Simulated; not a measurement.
# BN (F-43m) under uniaxial strain along [110]

Aim: how do the optical modes of BN (F-43m) shift and split under this strain?

Program: an electronic-structure code. Level of theory: DFT LDA, scalar-relativistic, plane waves, PAW; PAW set soft_1. Results are calculated unless marked as measured.

## 1. Set-up

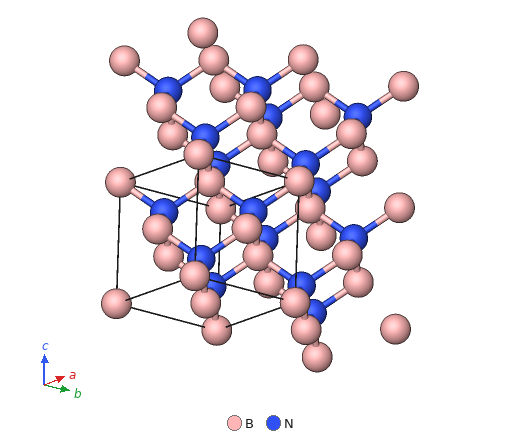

The starting structure, seen from a free direction (boron pink, nitrogen blue). 1×2×2 cells are drawn. This picture shows the conventional cell, with its axes. Bonds to atoms that aren't drawn are left out. Some periodic images of atoms are drawn too.

## 2. A rough relaxation first

The start is far from rest, so a relaxation with loose tolerances brings it close first.

File input.yaml:

```yaml
crystal:
  lattice:
    - [0.0, 1.813001, 1.813001]
    - [1.813001, 0.0, 1.813001]
    - [1.813001, 1.813001, 0.0]
  atoms:
    - { symbol: B, position: [0.0, 0.0, 0.0] }
    - { symbol: "N", position: [0.25, 0.25, 0.25] }
kpoints:
  mp_grid: { grid: [10, 10, 10] }
hamiltonian:
  xc: lda
  pseudopotentials: { kind: paw, paw: { folder: soft_1 }, xc_functional: pbe }
scf:
  occupations: { method: gaussian, width: 0.1 }
output:
  forces: true
  stress: true
  eigenvalues: true
relax:
  adjacent_minimum: "off"
  f_tol: 0.05
  max_steps: 80
  cell: { stress_tol: 0.5 }
```

Launch:

```console
$ dft run input.yaml --threads 4 --pin off --max-ram 10240MiB --backend cpu --events-out ev --progress --plain --runs-dir out
```

Numbers of over 12 decimals in the logs are rounded to 6 here.

The program printed:

```text
The last accepted step is kept in <dir> (removed where the run ends without a failure and the disk answers)
Engine: dft, aarch64-unknown-linux-gnu
Pseudopotentials: kind: paw
Pseudopotential: B, paw, valence charge 3, recommended cutoff 420 eV (normal), soft_1/B.paw
Pseudopotential: N, paw, valence charge 5, recommended cutoff 420 eV (normal), soft_1/N.paw
Functional definition: SPW92
[...]
--- Relaxed structure (3 steps of the walk, 3 accepted, 1 SCFs on fresh bases) ---
  F+E_penalty+E_count = -526.47115649 eV   max|allowed force component| = 1.914e-16 eV/Å   (the final SCF, on the basis selected at the relaxed cell)
  cell:  # Å, volume = 11.4695 Å³
    - [0, 1.789941, 1.789941]
    - [1.789941, 0, 1.789941]
    - [1.789941, 1.789941, 0]
  atoms:
    - { symbol: B, position: [0, 0, 0] }
    - { symbol: N, position: [0.25, 0.25, 0.25] }
[key lines of the parts left out:]
SCF converged after 4 iterations
Free energy (F): -526.471156 eV
Fermi energy:    13.583191 eV
P = ⅓ Tr σ = -0.0251 GPa (-0.251 kbar)
```

Run time: 1.3 s. Hardware: 4 threads of Arm Neoverse V1, shared host; peak memory 0.26 GiB; 3.9 s of CPU time.

Step by step:

| step | energy less that of the first step (eV) | largest force component (eV/Å) | pressure (GPa) | volume (Å³) |
| --- | --- | --- | --- | --- |
| 1 | 0.0000 | 0.0000 | -14.38 | 11.92 |
| 2 | -0.0182 | 0.0000 | -6.15 | 11.66 |
| 3 | -0.0226 | 0.0000 | 0.30 | 11.47 |
| 4* | -0.0208 | 0.0000 | -0.03 | 11.47 |

Relaxation steps marked * repeat the geometry before them on a plane-wave basis chosen anew for their cell, so energy and pressure can jump there.

The run keeps the 24 symmetry operations that it works with, so distortions that break them were not tested.

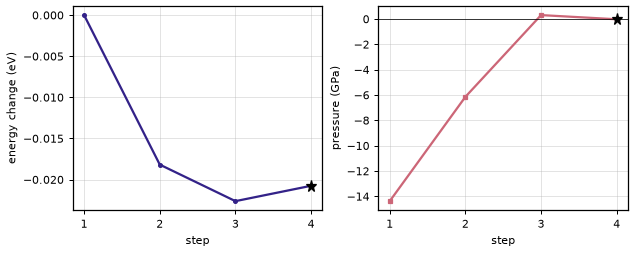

Energy and pressure along the relaxation. Stars mark steps on a basis chosen anew.

| conventional cell, symmetrised | before | after | change |
| --- | --- | --- | --- |
| a (Å) | 3.626 | 3.580 | -1.3 % |
| b (Å) | 3.626 | 3.580 | -1.3 % |
| c (Å) | 3.626 | 3.580 | -1.3 % |
| volume (Å³/atom) | 5.96 | 5.73 | -3.8 % |

The relaxed structure:

```cif
data_structure
_symmetry_space_group_name_H-M 'P 1'
_symmetry_Int_Tables_number 1
_cell_length_a 2.5314
_cell_length_b 2.5314
_cell_length_c 2.5314
_cell_angle_alpha 60.000
_cell_angle_beta 60.000
_cell_angle_gamma 60.000
_cell_volume 11.47
loop_
_atom_site_label
_atom_site_type_symbol
_atom_site_fract_x
_atom_site_fract_y
_atom_site_fract_z
_atom_site_occupancy
B1 B 0.00000 0.00000 0.00000 1
N2 N 0.25000 0.25000 0.25000 1
```

This step gave:

| Quantity | Value |
| --- | --- |
| pressure | -0.02511 GPa |
| gap on the k-mesh | 4.389 eV |
| volume per atom | 5.735 Å³ |

In this step the volume went from 5.96 to 5.73 Å³/atom.

## 3. Relaxation

Harmonic phonons are second derivatives at a point where the forces vanish, and they are wanted at zero stress, so atoms and cell are relaxed first.

File input.yaml:

```yaml
crystal:
  lattice:
    - [0.0, 1.789940711, 1.789940711]
    - [1.789940711, 0.0, 1.789940711]
    - [1.789940711, 1.789940711, 0.0]
  atoms:
    - { symbol: B, position: [0.0, 0.0, 0.0] }
    - { symbol: "N", position: [0.25, 0.25, 0.25] }
kpoints:
  mp_grid: { grid: [12, 12, 12] }
hamiltonian:
  xc: lda
  pseudopotentials: { kind: paw, paw: { folder: soft_1 }, xc_functional: pbe }
scf:
  occupations: { method: gaussian, width: 0.02 }
output:
  forces: true
  stress: true
  eigenvalues: true
  write_density: true
  write_potential: true
  elf: true
  volumetric_format: npy
relax:
  adjacent_minimum: "off"
  f_tol: 0.005
  max_steps: 80
  cell: { stress_tol: 0.05 }
```

The program printed:

```text
[...]
Crystal: 2 atoms, lattice volume = 11.470 Å³
Basis set: ecut = 420 eV, 229 PW (Γ)
Bands: 8, of which v1, the nominal top of the filled ones, is band 4 counted from 1 (3 counted from 0)
Symmetry: 24 space group operations
[...]
k-points: 72 of 1728 (time reversal used)
[...]
SCF iter   1: F=—  HF=-527.250099 eV  |F-HF|=—  |Δ(HF+E_count)|=         —  Δρ=1.50e-1  dr2=2.05e0  ethr=3.10e-3  ⟨swp⟩=4.7  Hψ=3700  notcnv=0
[...]
SCF iter   7: F=-526.471162 eV  HF=-526.471162 eV  |F-HF|=1.60e-11  |Δ(HF+E_count)|=  2.91e-11  Δρ=8.24e-7  dr2=3.85e-11  ethr=6.65e-11  ⟨swp⟩=4.6  Hψ=2484  notcnv=0
SCF 1 converged in 7 iterations: F = -526.471162 eV  dr2 = 3.85e-11
[...]
relax step   1: F+E_penalty+E_count = -526.47116158 eV  Δ(F+E_penalty+E_count) = +0.000e0 eV  max|allowed force component| = 3.516e-16 eV/Å  Δτ_max = 0.0000 Å  P = -0.018 GPa  Ω = 11.470 Å³  (7 SCF iters, dr2 threshold 1.00e-7 eV, accepted)
[...]
SCF iter   2: F=-526.471162 eV  HF=-526.471162 eV  |F-HF|=1.82e-12  |Δ(HF+E_count)|=  1.87e-10  Δρ=4.23e-7  dr2=6.97e-12  ethr=1.00e-12  ⟨swp⟩=3.8  Hψ=2472  notcnv=0
SCF 2 converged in 2 iterations: F = -526.471162 eV  dr2 = 6.97e-12
relax step   2: F+E_penalty+E_count = -526.47116158 eV  Δ(F+E_penalty+E_count) = -5.798e-12 eV  max|allowed force component| = 2.591e-16 eV/Å  Δτ_max = 0.0000 Å  P = -0.018 GPa  Ω = 11.470 Å³  stress off target by 1.83e-2 GPa  SCF on the basis re-selected at this cell (its energy is not comparable with the rows above)  (2 SCF iters)
basis re-selected at this cell: Δ(F+E_penalty+E_count) = -5.798e-12 eV, ΔP = +0.000 GPa vs the last step (what re-selecting the basis moved, of the pressure what is left beyond the Pulay correction that the steps carried, after the strain that the cell walked since its last selection, with what the two solves' SCF thresholds leave and, on support functions, any second-order correction that the steps lacked; it is no  [...]
SCF converged after 2 iterations
Free energy (F): -526.471162 eV
[...]
Internal energy: -526.471162 eV  (E = F + TS)
E sigma→0 (E₀):  -526.471162 eV
Fermi energy:    13.583180 eV
[...]
--- Stress (GPa, compression-positive) ---
       -0.018289       0.000000      -0.000000
        0.000000      -0.018289       0.000000
       -0.000000       0.000000      -0.018289
  P = ⅓ Tr σ = -0.0183 GPa (-0.183 kbar)
--- Band table (eV; the first three rows and the last of 72) ---
[...]
--- Relaxed structure (1 steps of the walk, 1 accepted, 1 SCFs on fresh bases) ---
[...]
cell:  # Å, volume = 11.4695 Å³
    - [0.0, 1.789940711, 1.789940711]
    - [1.789940711, 0.0, 1.789940711]
    - [1.789940711, 1.789940711, 0.0]
  atoms:
    - { symbol: B, position: [0.0, 0.0, 0.0] }
    - { symbol: N, position: [0.25, 0.25, 0.25] }
```

It took 0.9 s on 4 threads; peak memory 0.27 GiB.

Little changed from the start: no atom moved by 0.005 Å and no cell edge by 0.1 %.

Numbers from this step:

* pressure: -0.01829 GPa

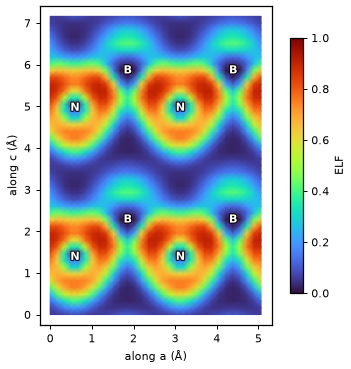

ELF in the ac plane of a cell with a along [110], b along [-110] and c along [001] of the cube at fractional y = 0.000, with atoms of B and N within 0.2 Å of it. It is the smooth field of the valence electrons, not physical close to the nuclei. The map starts off the cell's origin, so that atoms lie inside it.

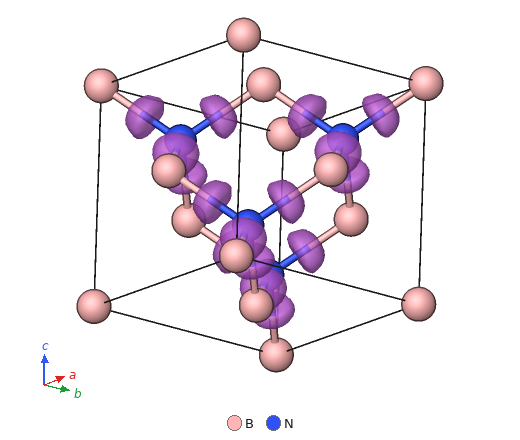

Surface of ELF = 0.83. Bonds to atoms that aren't drawn are left out.

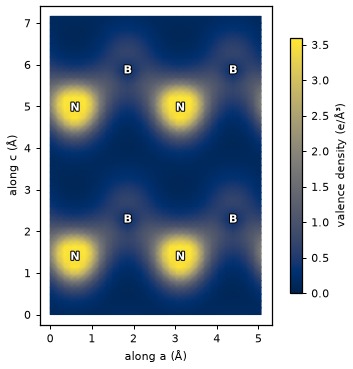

Valence density in the ac plane of a cell with a along [110], b along [-110] and c along [001] of the cube at fractional y = 0.000, with atoms of B and N within 0.2 Å of it. It is the smooth field of the valence electrons, not physical close to the nuclei. The map starts off the cell's origin, so that atoms lie inside it.

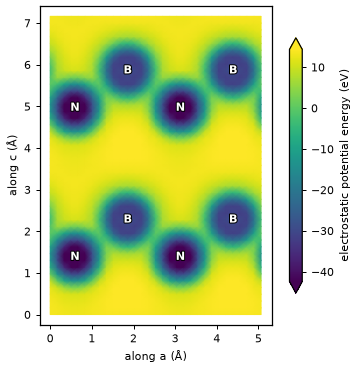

Electrostatic potential energy in the ac plane of a cell with a along [110], b along [-110] and c along [001] of the cube at fractional y = 0.000, with atoms of B and N within 0.2 Å of it. With pseudopotentials it is smooth inside the atoms' cores, unlike the true potential. The map starts off the cell's origin, so that atoms lie inside it.

In this step the volume went from 5.73 to 5.73 Å³/atom.

## 4. Tight relaxation

Phonons need small forces and stress, so the relaxation is finished with tight tolerances on 12×12×12 k points.

Edit input.yaml of step 3 so:

```diff
@@ -14,3 +14,3 @@
 scf:
-  occupations: { method: gaussian, width: 0.02 }
+  occupations: { method: fixed }
 output:
@@ -25,4 +25,4 @@
   adjacent_minimum: "off"
-  f_tol: 0.005
-  max_steps: 80
-  cell: { stress_tol: 0.05 }
+  f_tol: 0.001
+  max_steps: 60
+  cell: { stress_tol: 0.01 }
```

The program printed:

```text
[...]
Crystal: 2 atoms, lattice volume = 11.470 Å³
Basis set: ecut = 420 eV, 229 PW (Γ)
Bands: 8, of which v1, the nominal top of the filled ones, is band 4 counted from 1 (3 counted from 0)
Symmetry: 24 space group operations
[...]
k-points: 72 of 1728 (time reversal used)
[...]
P = ⅓ Tr σ = -0.0079 GPa (-0.079 kbar)
--- Band table (eV; the first three rows and the last of 72) ---
[...]
--- Relaxed structure (2 steps of the walk, 2 accepted, 1 SCFs on fresh bases) ---
[...]
cell:  # Å, volume = 11.4692 Å³
    - [0, 1.789925, 1.789925]
    - [1.789925, 0, 1.789925]
    - [1.789925, 1.789925, 0]
  atoms:
    - { symbol: B, position: [0, 0, 0] }
    - { symbol: N, position: [0.250000, 0.250000, 0.250000] }
[key lines of the parts left out:]
SCF converged after 4 iterations
Free energy (F): -526.471163 eV
Fermi energy:    11.389182 eV
```

Elapsed: 1.2 s, on 4 threads; peak memory 0.26 GiB.

Little changed from the start: no atom moved by 0.005 Å and no cell edge by 0.1 %.

This step gave:

```
pressure : -0.007875 GPa
```

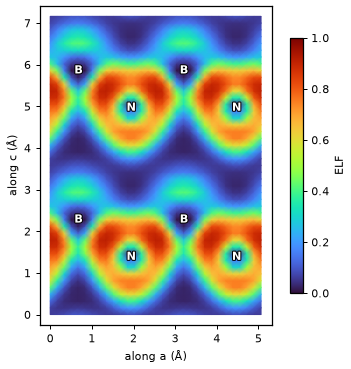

ELF in the ac plane of a cell with a along [110], b along [-110] and c along [001] of the cube at fractional y = 0.000, with atoms of B and N within 0.2 Å of it. It is the smooth field of the valence electrons, not physical close to the nuclei. The map starts off the cell's origin, so that atoms lie inside it.

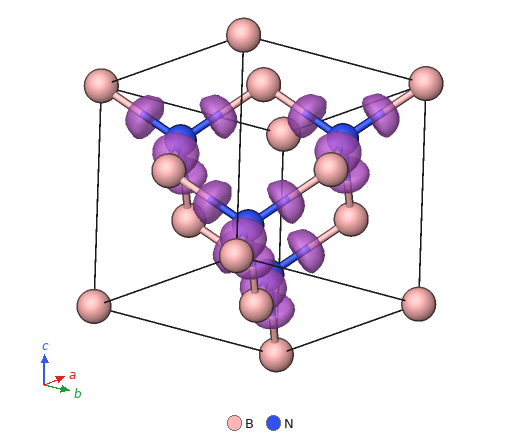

Surface of ELF = 0.83. Bonds to atoms that aren't drawn are left out.

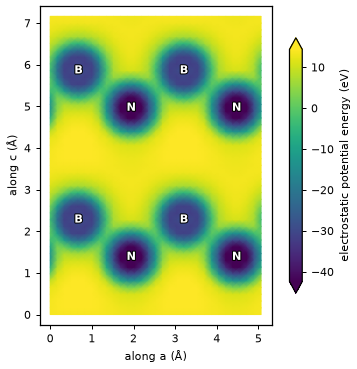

Electrostatic potential energy in the ac plane of a cell with a along [110], b along [-110] and c along [001] of the cube at fractional y = 0.000, with atoms of B and N within 0.2 Å of it. With pseudopotentials it is smooth inside the atoms' cores, unlike the true potential. The map starts off the cell's origin, so that atoms lie inside it.

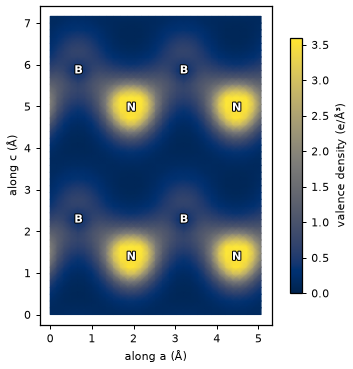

Valence density in the ac plane of a cell with a along [110], b along [-110] and c along [001] of the cube at fractional y = 0.000, with atoms of B and N within 0.2 Å of it. It is the smooth field of the valence electrons, not physical close to the nuclei. The map starts off the cell's origin, so that atoms lie inside it.

The forces vanish by symmetry and the pressure is -0.008 GPa, within the tolerances set. The cell now holds 5.73 Å³/atom.

## 5. Zone-centre response at rest

The modes at rest are the reference of the series, and the response to a field gives the dielectric tensor and the Born charges.

input.yaml, the sections that differ from step 4:

```yaml
crystal:
  lattice:
    - [0.0, 1.7899253149, 1.7899253149]
    - [1.7899253149, 0.0, 1.7899253149]
    - [1.7899253149, 1.7899253149, 0.0]
  atoms:
    - { symbol: B, position: [0.0, 0.0, 0.0] }
    - { symbol: "N", position: [0.25, 0.25, 0.25] }
output:
  eigenvalues: true
phonons:
  method: dfpt
  dielectric: true
  rigid_motions: translations
# kpoints, hamiltonian, scf: as in step 4
# relax: removed
```

The program printed:

```text
[...]
Crystal: 2 atoms, lattice volume = 11.469 Å³
Basis set: ecut = 420 eV, 229 PW (Γ), exchange–correlation on 36×36×36 points (8 copies of the dense FFT grid, shifted against one another)
Bands: 8, of which v1, the nominal top of the filled ones, is band 4 counted from 1 (3 counted from 0)
Symmetry: 24 space group operations
k-points: 280 of 1728 (irreducible under 4 space group operations, time reversal used)
[...]
SCF iter   1: F=—  HF=-527.250170 eV  |F-HF|=—  |Δ(HF+E_count)|=         —  Δρ=1.50e-1  dr2=2.05e0  ethr=3.10e-3  ⟨swp⟩=3.9  Hψ=12707  notcnv=0  defer=440
[...]
SCF iter   7: F=-526.471164 eV  HF=-526.471164 eV  |F-HF|=1.06e-11  |Δ(HF+E_count)|=  5.50e-11  Δρ=6.79e-7  dr2=2.80e-11  ethr=1.25e-12  ⟨swp⟩=5.6  Hψ=13501  notcnv=0
SCF 1 converged in 7 iterations: F = -526.471164 eV  dr2 = 2.80e-11
[...]
NSCF: frozen V_eff on 1 k-points
DFPT response loops at Γ: preconditioner auto → none (the input reference at scf.mixing.eps_inf says where Resta's filter doesn't serve); β = 0.50; Broyden in place of MSR1
SCF converged after 7 iterations
Free energy (F): -526.471164 eV
[...]
Internal energy: -526.471164 eV  (E = F + TS)
E sigma→0 (E₀):  -526.471164 eV
Fermi energy:    11.389176 eV
[...]
--- Band table (eV; the first three rows and the last of 280) ---
[...]
--- Phonons (Γ-DFPT): 2 representative perturbations + reference, on 280 of 1728 k-points (Σ response iterations 6) ---
  k mesh reduced under 4 symmetry operations, with k and −k counted as one. Each operation leaves every solved perturbation unchanged. A smaller set is not considered because the run solves the response to a homogeneous field
  ASR residual: 9.151e-5 → 0.000e0 eV/Å²; symmetrization residual: 2.852e-7 eV/Å²
  ASR residual per site (eV/Å²): 9.15e-5 4.91e-5
  Γ frequencies (cm⁻¹): 0.00 0.00 0.00 1066.73 1066.73 1066.73
  ε∞ (high-frequency dielectric tensor):
        4.566096     0.000000    -0.000000
       -0.000000     4.566096     0.000000
        0.000000     0.000000     4.566096
  ε⁰ (static dielectric tensor: ions relaxed, cell fixed):
        6.743989     0.000000     0.000000
       -0.000000     6.743989     0.000000
        0.000000     0.000000     6.743989
  ε⁰ − ε∞ (ionic part):
        2.177893    -0.000000     0.000000
       -0.000000     2.177893     0.000000
        0.000000     0.000000     2.177893
  softest optical mode at Γ: 1066.73 cm⁻¹; the repairs (sum rule, projections) moved no ω² at Γ by more than (1.53 cm⁻¹)²
  Born effective charges Z* (e; rows j = field, columns β = displacement):
    site 0:
         1.87732   -0.00000    0.00000
         0.00000    1.87732   -0.00000
         0.00000   -0.00000    1.87732
    site 1:
        -1.87732    0.00000   -0.00000
        -0.00000   -1.87732    0.00000
        -0.00000    0.00000   -1.87732
  Z* charge neutrality: 5.592e-7 e pre-enforcement
  k-mesh period / interband length: 30.4 Å / 1.29 Å = 23.53 at k = (0.0000, -0.5000, -0.5000), direct gap 9.462 eV — 14 or more, which is no proof of convergence
  optical modes at Γ without the LO–TO term, one row a degenerate level:
      ω (cm⁻¹)  modes    IR ((D/Å)²/amu)
       1066.73      3            39.9797
  optical modes at Γ + LO–TO along q̂ = [1.0000, 0.0000, 0.0000]:
      ω (cm⁻¹)  modes    IR ((D/Å)²/amu)
       1066.73      2            26.6531
       1296.40      1            13.3266
  optical modes at Γ + LO–TO along q̂ = [0.0000, 1.0000, 0.0000]:
      ω (cm⁻¹)  modes    IR ((D/Å)²/amu)
       1066.73      2            26.6531
       1296.40      1            13.3266
  optical modes at Γ + LO–TO along q̂ = [0.0000, 0.0000, 1.0000]:
      ω (cm⁻¹)  modes    IR ((D/Å)²/amu)
       1066.73      2            26.6531
       1296.40      1            13.3266
```

Run time: 4 s. Hardware: 4 threads; peak memory 0.35 GiB; 14 s of CPU time.

Numbers from this step:

```yaml
sum_rule_residual_before_enforcement: 9.15e-5 eV/Å²
miss_of_the_charge_sum_rule: 5.59e-7 e
point_group: -43m
highest_optical_mode_at_the_zone_centre_no_lo_to_term: 1067 cm⁻¹
lowest_optical_zone_centre_mode: 1067 cm⁻¹
mean_high_frequency_dielectric_constant: 4.566
largest_born_charge_third_of_the_trace: 1.877 e
mean_static_dielectric_constant: 6.744
top_of_the_zone_centre_spectrum_with_the_field: 1296 cm⁻¹
```

Without the LO-TO term. Patterns of degenerate modes are one choice out of their space. The modes at Γ (shares of kinetic energy by element, %):

| mode | frequency (cm⁻¹) | symmetry | B % | N % |
| --- | --- | --- | --- | --- |
| 1 | 0.0 | acoustic | 44 | 56 |
| 2 | 0.0 | acoustic | 44 | 56 |
| 3 | 0.0 | acoustic | 44 | 56 |
| 4 | 1066.7 | T2 | 56 | 44 |
| 5 | 1066.7 | T2 | 56 | 44 |
| 6 | 1066.7 | T2 | 56 | 44 |

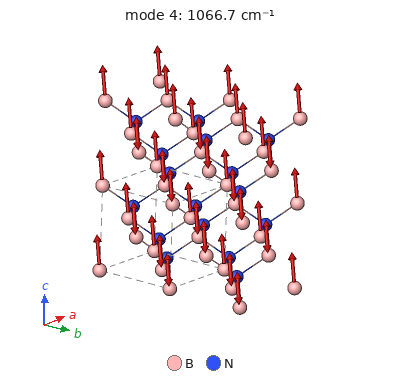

Displacement patterns of mode 4 at Γ; arrows are exaggerated. Bonds to atoms that aren't drawn are left out. 1×2×2 conventional cells are drawn. Some periodic images of atoms are drawn too.

Optical modes at the zone centre, without and with the macroscopic field of the longitudinal modes; each column is sorted by frequency, so a row need not hold one and the same mode. Modes with and without the field, by row:

| rank among optical modes | no field (cm⁻¹) | q along (1, 0, 0) (cm⁻¹) |
| --- | --- | --- |
| 1 | 1067 | 1067 |
| 2 | 1067 | 1067 |
| 3 | 1067 | 1296 |

Born charge (rows field, columns displacement) (e), principal values of the symmetric part by kind of site:

| atom | atoms with these values | low | middle | high | mean |
| --- | --- | --- | --- | --- | --- |
| B1 | 1 | 1.88 | 1.88 | 1.88 | 1.88 |
| N2 | 1 | -1.88 | -1.88 | -1.88 | -1.88 |

In full for N2:

```
-1.88  0.00  0.00
 0.00 -1.88  0.00
 0.00  0.00 -1.88
```

High-frequency dielectric tensor:

```
4.57 0.00 0.00
0.00 4.57 0.00
0.00 0.00 4.57
```

Static dielectric tensor (ions relaxed, fixed cell):

```
6.74 0.00 0.00
0.00 6.74 0.00
0.00 0.00 6.74
```

Transverse modes. Infrared lines, with heights relative to the strongest:

| position (cm⁻¹) | label | relative intensity |
| --- | --- | --- |
| 1067 | T2 | 100 |

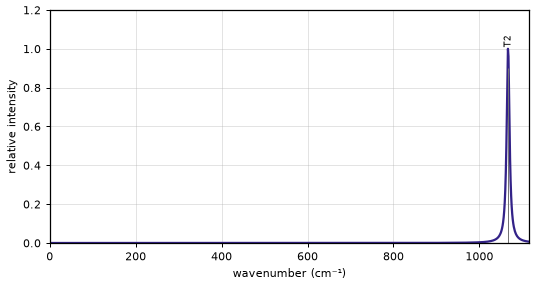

The infrared spectrum, broadened with Lorentzians of width 8 cm⁻¹; bars mark the lines.

Before it was imposed, the acoustic sum rule was missed by 9.2e-5 eV/Å² and the charge sum rule by 5.6e-7 e. Small misses are needed for a sound result but don't prove that mesh and cutoff are converged. The lowest optical mode is real, 1067 cm⁻¹.

(Part 1 of 2 ends here.)

[Logs are printed without paths, hosts, clocks, repeated set-up lines and the standing remarks that a program may print on its own settings, such as how far it seeks lower states.]

[Hosts, paths, dates, database ids (printed as entryN), source tags and the programs' standing remarks are cut or masked in the printed files.]
